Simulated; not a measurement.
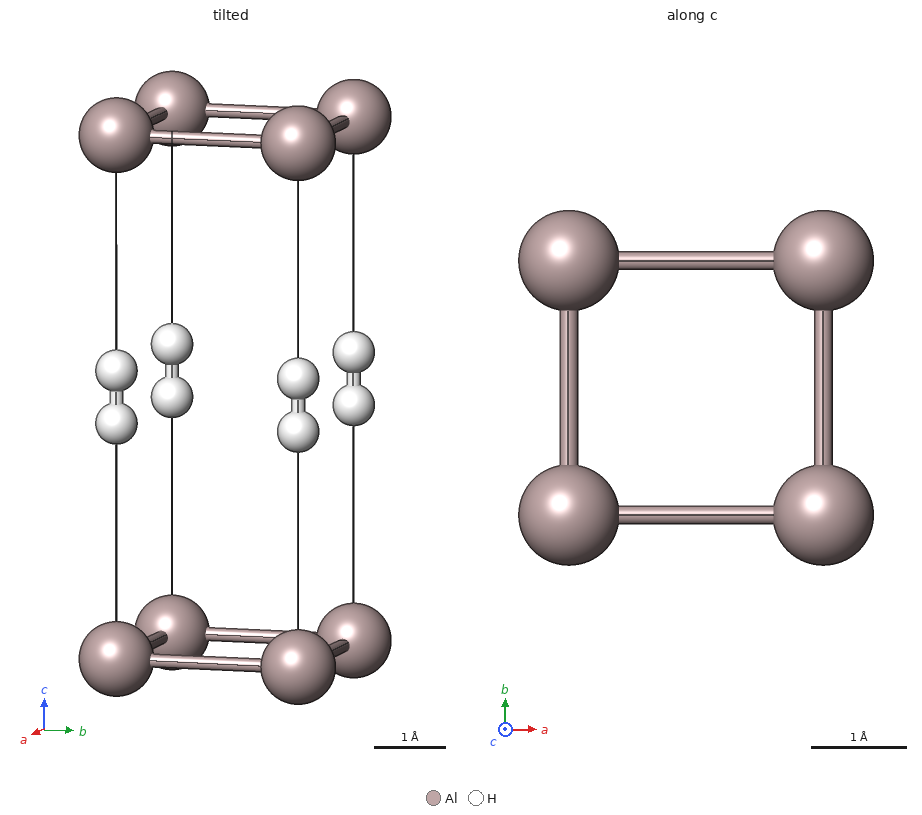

Crystal structure, ball-and-stick style, seen slightly off an axis and along the c axis. The frame is the conventional unit cell; atoms at its boundary are shown with their periodic copies. Cell: a = 2.68 Å, b = 2.68 Å, c = 7.46 Å, α = 90.00°, β = 90.00°, γ = 90.00°.

Origin of the cell: a random cell made by a generator, so it need not be a real form of the compound. Earlier steps of the study may have refined or changed the cell and positions. An electronic-structure calculation with the program was run on it.

**Characterise what is shown.**

The solid is AlH$_{2}$. Its lattice is primitive tetragonal, its space group P4/mmm (No. 123). One cell contains 1 Al, 2 H, 3 atoms in all. Al is coordinated by four Al in a square planar arrangement at about 2.7 Å. The neighbours of H is one H at about 0.8 Å.

The calculation: DFT PBE, scalar-relativistic, plane waves, PAW, with plane waves up to 420 eV, an 18×18×6 k-point mesh, Gaussian smearing of 0.1 eV, no spin polarisation.

**What does the calculation say: metal or gapped?**

No gap: in this calculation bands cross the Fermi level.

**How are the electrons shared out in a Bader analysis?**

Al +0.03 e; H -0.01 e.

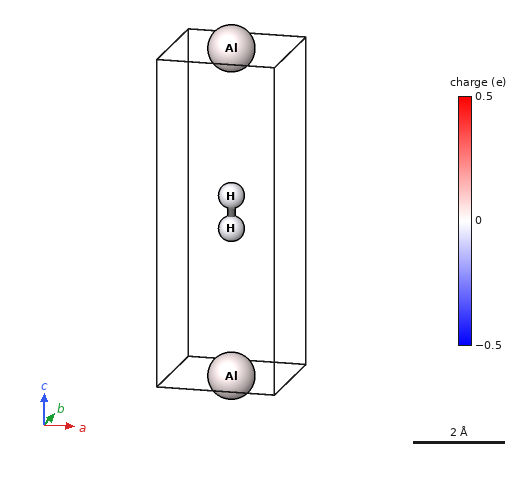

The atoms coloured by those charges. The run's cell of 3 atoms is drawn, so axes and origin can differ from the first picture.

**Can this geometry be taken as optimised?**

Yes. All forces vanish to within 0.01 eV/Å. The pressure is 0.0 GPa, close to zero.

The PBE single point behind this (3 atoms in its input) took 24 s of wall time on one thread of Arm Neoverse V2, with a peak memory of 0.39 GiB. Launch command: `dft run input.yaml --threads 1 --pin off --max-ram 2560MiB --backend cpu --events-out ev --progress --plain --runs-dir out`. The host was shared, so the time is rough. The program was a development build.
